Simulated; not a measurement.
# Geometry relaxation, with input and output: CsAsF$_{6}$ (part 2 of 2)

CsAsF$_{6}$ (Fm-3m, 8 atoms in the cell); DFT, r2SCAN+rVV10, plane waves, PAW, no spin polarisation; cutoff 500 eV, 4×4×4 k-mesh, Fermi–Dirac smearing of 0.03 eV. The structure was built on a prototype by a generator; it need not be a known phase. The geometry comes from this level: PBEsol.

Geometry of the input (Å; fractional positions):
```
0.0000  4.7178  4.7178
4.7178  0.0000  4.7178
4.7178  4.7178  0.0000
Cs 0.5000  0.5000  0.5000
As 0.0000  0.0000  0.0000
F  0.8143  0.1857  0.1857
F  0.1857  0.8143  0.8143
F  0.1857  0.8143  0.1857
F  0.8143  0.1857  0.8143
F  0.1857  0.1857  0.8143
F  0.8143  0.8143  0.1857
```

### Output, continued
```
--- Forces (eV/Å), atoms counted from 1 ---
  atom   1  Cs     0.00000000    -0.00000000     0.00000000
  atom   2  As     0.00000000    -0.00000000    -0.00000000
  atom   3  F      0.00736911    -0.00000000    -0.00000000
  atom   4  F     -0.00736911     0.00000000     0.00000000
  atom   5  F      0.00000000     0.00736911     0.00000000
  atom   6  F     -0.00000000    -0.00736911    -0.00000000
  atom   7  F     -0.00000000    -0.00000000     0.00736911
  atom   8  F      0.00000000     0.00000000    -0.00736911
  max |Σ_I F_I| component: 6.32e-19 eV/Å
--- Stress (GPa, compression-positive) ---
        0.023446      -0.000000      -0.000000
       -0.000000       0.023446      -0.000000
       -0.000000      -0.000000       0.023446
  P = ⅓ Tr σ = 0.0234 GPa (0.234 kbar)
--- Band table (eV; the first three rows and the last of 8) ---
  k-point 0: bands = ["-38.9218", "-38.9218", "-38.7198", "-38.7198", "-38.7198", "-26.7154", "-25.2127", "-25.2127", "-25.2127", "-24.3744", "-24.3744", "-20.3161", "-11.5514", "-8.1692", "-8.1692", "-8.1692", "-6.3131", "-6.3131", "-6.3131", "-5.5672", "-5.5672", "-5.5672", "-5.1850", "-5.1850", "-4.2862", "-4.2862", "-4.2862", "-4.1752", "-4.1752", "-4.1752", "-3.4316", "-3.4316", "-3.4316", "3.5761", "5.9982", "7.5280", "7.5280", "7.5280", "8.5010", "9.2749", "9.2749"]
  k-point 1: bands = ["-38.9218", "-38.9218", "-38.7198", "-38.7198", "-38.7198", "-26.7132", "-25.2170", "-25.2119", "-25.2119", "-24.3756", "-24.3756", "-20.3111", "-11.5913", "-8.0287", "-8.0287", "-7.9978", "-6.6934", "-6.6934", "-6.4835", "-5.5442", "-5.5442", "-5.5292", "-4.9183", "-4.9183", "-4.3378", "-4.3059", "-4.3059", "-4.1907", "-4.1907", "-4.1683", "-3.4398", "-3.4359", "-3.4359", "3.8800", "6.0645", "7.0969", "7.6871", "7.6871", "8.8703", "8.8703", "9.0183"]
  k-point 2: bands = ["-38.9218", "-38.9218", "-38.7198", "-38.7198", "-38.7198", "-26.7109", "-25.2213", "-25.2111", "-25.2111", "-24.3767", "-24.3767", "-20.3061", "-11.6297", "-7.8080", "-7.8080", "-7.7849", "-7.0822", "-7.0822", "-6.6915", "-5.5222", "-5.5222", "-5.4965", "-4.7113", "-4.7113", "-4.3881", "-4.3391", "-4.3391", "-4.2034", "-4.2034", "-4.1612", "-3.4481", "-3.4399", "-3.4399", "4.2305", "6.1805", "6.9561", "7.8651", "7.8651", "8.0379", "8.6990", "8.6990"]
  k-point 7: bands = ["-38.9218", "-38.9218", "-38.7198", "-38.7198", "-38.7198", "-26.7100", "-25.2145", "-25.2134", "-25.2134", "-24.3835", "-24.3758", "-20.3017", "-11.5930", "-8.0991", "-8.0991", "-7.7997", "-6.9629", "-6.4824", "-6.4824", "-5.5231", "-5.5231", "-5.4974", "-5.1630", "-4.8562", "-4.3409", "-4.2407", "-4.2407", "-4.1857", "-4.1857", "-4.1678", "-3.4822", "-3.4497", "-3.4497", "4.0383", "6.7551", "6.7551", "7.5901", "8.3905", "8.5629", "8.5629", "8.5858"]
--- Relaxed structure (3 steps of the walk, 3 accepted, 1 SCFs on fresh bases) ---
  F+E_penalty+E_count = -15406.83539602 eV   max|allowed force component| = 7.369e-3 eV/Å   (the final SCF, on the basis selected at the relaxed cell)
  cell:  # Å, volume = 207.7063 Å³
    - [-2.133687038775028e-34, 4.700455042325654, 4.700455042325654]
    - [4.700455042325654, 3.216453595765341e-34, 4.700455042325654]
    - [4.700455042325654, 4.700455042325654, -2.35660956521421e-34]
  atoms:
    - { symbol: Cs, position: [0.5, 0.5, 0.5] }
    - { symbol: As, position: [6.894386835886612e-20, -2.2981289452955355e-20, -2.2981289452955364e-20] }
    - { symbol: F, position: [0.8150978053912229, 0.1849021946087771, 0.1849021946087771] }
    - { symbol: F, position: [0.1849021946087771, 0.8150978053912229, 0.8150978053912228] }
    - { symbol: F, position: [0.1849021946087771, 0.8150978053912229, 0.1849021946087771] }
    - { symbol: F, position: [0.8150978053912229, 0.1849021946087771, 0.8150978053912228] }
    - { symbol: F, position: [0.18490219460877713, 0.18490219460877713, 0.8150978053912229] }
    - { symbol: F, position: [0.8150978053912229, 0.8150978053912229, 0.1849021946087771] }
```

### File rho_z.tsv
```
# z_ang	rho[e/angstrom^3]
# format = dft-planar-average/11
# lattice	-0.000000000	4.700455042	4.700455042
# lattice	4.700455042	0.000000000	4.700455042
# lattice	4.700455042	4.700455042	-0.000000000
# sites	8
# site	55	4.700455042	4.700455042	4.700455042
# site	33	-0.000000000	0.000000000	0.000000000
# site	9	1.738248906	4.700455042	4.700455042
# site	9	7.662661179	4.700455042	4.700455042
# site	9	4.700455042	1.738248906	4.700455042
# site	9	4.700455042	7.662661179	4.700455042
# site	9	4.700455042	4.700455042	1.738248906
# site	9	4.700455042	4.700455042	7.662661179
0.000000	4.791631e-1
0.110791	4.609921e-1
0.221582	4.146053e-1
0.332372	3.597785e-1
0.443163	3.189560e-1
0.553954	3.104252e-1
0.664745	3.437935e-1
0.775536	4.165671e-1
0.886326	5.136719e-1
0.997117	6.113483e-1
1.107908	6.841615e-1
1.218699	7.123746e-1
1.329489	6.871691e-1
1.440280	6.128227e-1
1.551071	5.056450e-1
1.661862	3.889518e-1
1.772653	2.848148e-1
1.883443	2.063225e-1
1.994234	1.550322e-1
2.105025	1.251268e-1
2.215816	1.098817e-1
2.326607	1.044779e-1
2.437397	1.051364e-1
2.548188	1.085410e-1
2.658979	1.123417e-1
2.769770	1.152402e-1
2.880560	1.167517e-1
2.991351	1.170751e-1
3.102142	1.167530e-1
3.212933	1.163014e-1
3.323724	1.160994e-1
3.434514	1.163014e-1
3.545305	1.167530e-1
3.656096	1.170751e-1
3.766887	1.167517e-1
3.877678	1.152402e-1
3.988468	1.123417e-1
4.099259	1.085410e-1
4.210050	1.051364e-1
4.320841	1.044779e-1
4.431632	1.098817e-1
4.542422	1.251268e-1
4.653213	1.550322e-1
4.764004	2.063225e-1
4.874795	2.848148e-1
4.985585	3.889518e-1
5.096376	5.056450e-1
5.207167	6.128227e-1
5.317958	6.871691e-1
5.428749	7.123746e-1
5.539539	6.841615e-1
5.650330	6.113483e-1
5.761121	5.136719e-1
5.871912	4.165671e-1
5.982703	3.437935e-1
6.093493	3.104252e-1
6.204284	3.189560e-1
6.315075	3.597785e-1
6.425866	4.146053e-1
6.536656	4.609921e-1
```

### File v_z.tsv
```
# z_ang	v_es[eV]	v_tot_of_output_density[eV]	v_es_of_output_density[eV]
# format = dft-planar-average/11
# xc	r2scan
# density_cutoff_ev	2500
# datasets	Cs=:simpson_from_first_knot:soft:shift=0	As=:simpson_from_first_knot:soft:shift=0	F=:simpson_from_first_knot:soft:shift=0
# lattice	-0.000000000	4.700455042	4.700455042
# lattice	4.700455042	0.000000000	4.700455042
# lattice	4.700455042	4.700455042	-0.000000000
# sites	8
# site	55	4.700455042	4.700455042	4.700455042
# site	33	-0.000000000	0.000000000	0.000000000
# site	9	1.738248906	4.700455042	4.700455042
# site	9	7.662661179	4.700455042	4.700455042
# site	9	4.700455042	1.738248906	4.700455042
# site	9	4.700455042	7.662661179	4.700455042
# site	9	4.700455042	4.700455042	1.738248906
# site	9	4.700455042	4.700455042	7.662661179
0.000000	3.911723e0	-1.347375e0	3.911725e0
0.110791	3.872114e0	-1.493796e0	3.872115e0
0.221582	3.798598e0	-1.841619e0	3.798600e0
0.332372	3.636345e0	-2.358554e0	3.636346e0
0.443163	3.171558e0	-3.189572e0	3.171559e0
0.553954	2.441408e0	-4.282516e0	2.441409e0
0.664745	1.678170e0	-5.429097e0	1.678171e0
0.775536	1.032071e0	-6.438351e0	1.032071e0
0.886326	5.572587e-1	-7.176943e0	5.572583e-1
0.997117	2.894299e-1	-7.598970e0	2.894291e-1
1.107908	2.316576e-1	-7.721091e0	2.316566e-1
1.218699	3.356954e-1	-7.615448e0	3.356942e-1
1.329489	5.586724e-1	-7.353837e0	5.586712e-1
1.440280	9.160651e-1	-6.899178e0	9.160640e-1
1.551071	1.430520e0	-6.204611e0	1.430519e0
1.661862	2.067249e0	-5.315066e0	2.067248e0
1.772653	2.761149e0	-4.300327e0	2.761148e0
1.883443	3.451134e0	-3.263859e0	3.451133e0
1.994234	4.005707e0	-2.386325e0	4.005707e0
2.105025	4.217903e0	-1.868194e0	4.217903e0
2.215816	4.039140e0	-1.783127e0	4.039141e0
2.326607	3.728345e0	-1.905536e0	3.728346e0
2.437397	3.438902e0	-2.051479e0	3.438902e0
2.548188	3.160912e0	-2.235976e0	3.160912e0
2.658979	2.915868e0	-2.464489e0	2.915868e0
2.769770	2.707329e0	-2.700449e0	2.707329e0
2.880560	2.539695e0	-2.924210e0	2.539695e0
2.991351	2.408919e0	-3.139974e0	2.408918e0
3.102142	2.316588e0	-3.304624e0	2.316588e0
3.212933	2.260089e0	-3.399740e0	2.260089e0
3.323724	2.241935e0	-3.430526e0	2.241935e0
3.434514	2.260089e0	-3.399740e0	2.260089e0
3.545305	2.316588e0	-3.304624e0	2.316588e0
3.656096	2.408919e0	-3.139974e0	2.408918e0
3.766887	2.539695e0	-2.924210e0	2.539695e0
3.877678	2.707329e0	-2.700449e0	2.707329e0
3.988468	2.915868e0	-2.464489e0	2.915868e0
4.099259	3.160912e0	-2.235976e0	3.160912e0
4.210050	3.438902e0	-2.051479e0	3.438902e0
4.320841	3.728345e0	-1.905536e0	3.728346e0
4.431632	4.039140e0	-1.783127e0	4.039141e0
4.542422	4.217903e0	-1.868194e0	4.217903e0
4.653213	4.005707e0	-2.386325e0	4.005707e0
4.764004	3.451134e0	-3.263859e0	3.451133e0
4.874795	2.761149e0	-4.300327e0	2.761148e0
4.985585	2.067249e0	-5.315066e0	2.067248e0
5.096376	1.430520e0	-6.204611e0	1.430519e0
5.207167	9.160651e-1	-6.899178e0	9.160640e-1
5.317958	5.586724e-1	-7.353837e0	5.586712e-1
5.428749	3.356954e-1	-7.615448e0	3.356942e-1
5.539539	2.316576e-1	-7.721091e0	2.316566e-1
5.650330	2.894299e-1	-7.598970e0	2.894291e-1
5.761121	5.572587e-1	-7.176943e0	5.572583e-1
5.871912	1.032071e0	-6.438351e0	1.032071e0
5.982703	1.678170e0	-5.429097e0	1.678171e0
6.093493	2.441408e0	-4.282516e0	2.441409e0
6.204284	3.171558e0	-3.189572e0	3.171559e0
6.315075	3.636345e0	-2.358554e0	3.636346e0
6.425866	3.798598e0	-1.841619e0	3.798600e0
6.536656	3.872114e0	-1.493796e0	3.872115e0
```

### Trajectory as extended XYZ (Å, eV, eV/Å), 4 frames, from step=1 to step=4
```
8
Lattice="0.0000 4.7178 4.7178 4.7178 0.0000 4.7178 4.7178 4.7178 0.0000" Properties=species:S:1:pos:R:3:forces:R:3 step=1 energy=-15406.81896 pressure_GPa=-1.09
Cs    4.7178    4.7178    4.7178    0.0000   0.0000   0.0000
As    0.0000    0.0000    0.0000    0.0000   0.0000   0.0000
F     1.7519    4.7178    4.7178   -0.3945   0.0000   0.0000
F     7.6836    4.7178    4.7178    0.3945   0.0000   0.0000
F     4.7178    1.7519    4.7178    0.0000  -0.3945   0.0000
F     4.7178    7.6836    4.7178    0.0000   0.3945   0.0000
F     4.7178    4.7178    1.7519    0.0000   0.0000  -0.3945
F     4.7178    4.7178    7.6836    0.0000   0.0000   0.3945
8
Lattice="0.0000 4.7109 4.7109 4.7109 0.0000 4.7109 4.7109 4.7109 0.0000" Properties=species:S:1:pos:R:3:forces:R:3 step=2 energy=-15406.83199 pressure_GPa=-0.54
Cs    4.7109    4.7109    4.7109    0.0000   0.0000   0.0000
As    0.0000    0.0000    0.0000    0.0000   0.0000   0.0000
F     1.7448    4.7109    4.7109   -0.1883   0.0000   0.0000
F     7.6770    4.7109    4.7109    0.1883   0.0000   0.0000
F     4.7109    1.7448    4.7109    0.0000  -0.1883   0.0000
F     4.7109    7.6770    4.7109    0.0000   0.1883   0.0000
F     4.7109    4.7109    1.7448    0.0000   0.0000  -0.1883
F     4.7109    4.7109    7.6770    0.0000   0.0000   0.1883
8
Lattice="0.0000 4.7005 4.7005 4.7005 0.0000 4.7005 4.7005 4.7005 0.0000" Properties=species:S:1:pos:R:3:forces:R:3 step=3 energy=-15406.83634 pressure_GPa=0.02
Cs    4.7005    4.7005    4.7005    0.0000   0.0000   0.0000
As    0.0000    0.0000    0.0000    0.0000   0.0000   0.0000
F     1.7382    4.7005    4.7005    0.0073   0.0000   0.0000
F     7.6627    4.7005    4.7005   -0.0073   0.0000   0.0000
F     4.7005    1.7382    4.7005    0.0000   0.0073   0.0000
F     4.7005    7.6627    4.7005    0.0000  -0.0073   0.0000
F     4.7005    4.7005    1.7382    0.0000   0.0000   0.0073
F     4.7005    4.7005    7.6627    0.0000   0.0000  -0.0073
8
Lattice="0.0000 4.7005 4.7005 4.7005 0.0000 4.7005 4.7005 4.7005 0.0000" Properties=species:S:1:pos:R:3:forces:R:3 step=4 energy=-15406.83540 pressure_GPa=0.02
Cs    4.7005    4.7005    4.7005    0.0000   0.0000   0.0000
As    0.0000    0.0000    0.0000    0.0000   0.0000   0.0000
F     1.7382    4.7005    4.7005    0.0074   0.0000   0.0000
F     7.6627    4.7005    4.7005   -0.0074   0.0000   0.0000
F     4.7005    1.7382    4.7005    0.0000   0.0074   0.0000
F     4.7005    7.6627    4.7005    0.0000  -0.0074   0.0000
F     4.7005    4.7005    1.7382    0.0000   0.0000   0.0074
F     4.7005    4.7005    7.6627    0.0000   0.0000  -0.0074
```

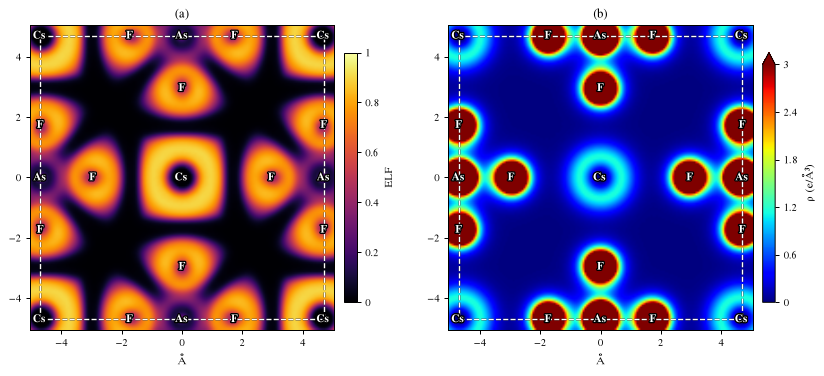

Figure 1. (a) electron localisation function; (b) valence pseudo-density on the (001) plane of the conventional cell. The section cuts through Cs, As and F sites. As–F (1.74 Å): the density is about 1.2 e/Å³ at the midpoint; the ELF peaks at about 0.75 between the atoms, which marks a polar covalent bond. Cs–F (2.96 Å): ρ at the midpoint is about 0.14 e/Å³, with its minimum of 0.09 e/Å³ about 1.7 Å from Cs; the ELF is about 0.20 at the midpoint and 0 at its lowest between the atoms, which marks ionic bonding with no shared pair. The density dies away to nearly zero in the voids. The strong features right at Cs lie inside the PAW spheres (semicore, d or f shells) and say nothing about bonding. In a PAW calculation such maps are meaningful between the atoms, not at the nuclei.

### Key numbers

- outcome: converged
- space group (tolerance 0.01 Å): Fm-3m (225)
- electrons treated: 66
- free energy: −15406.8354 eV
- Fermi energy: 0.143 eV
- gap on the k-point mesh: 7.01 eV
- pressure: 0.02 GPa
- final volume: 207.71 Å³
- largest force (length of the vector) at the end: 0.007 eV/Å
- final cell: a = 6.647 Å, b = 6.647 Å, c = 6.647 Å, α = 60.00°, β = 60.00°, γ = 60.00°
- wall time: 24 s (CPU time 89 s)
- peak memory: 1.5 GiB

### Remarks

Warnings of the run: the exchange-correlation potential is rough where the density is thin.

Hardware used: 4 threads of Arm Neoverse V1. The host was shared, and the program was a development build.
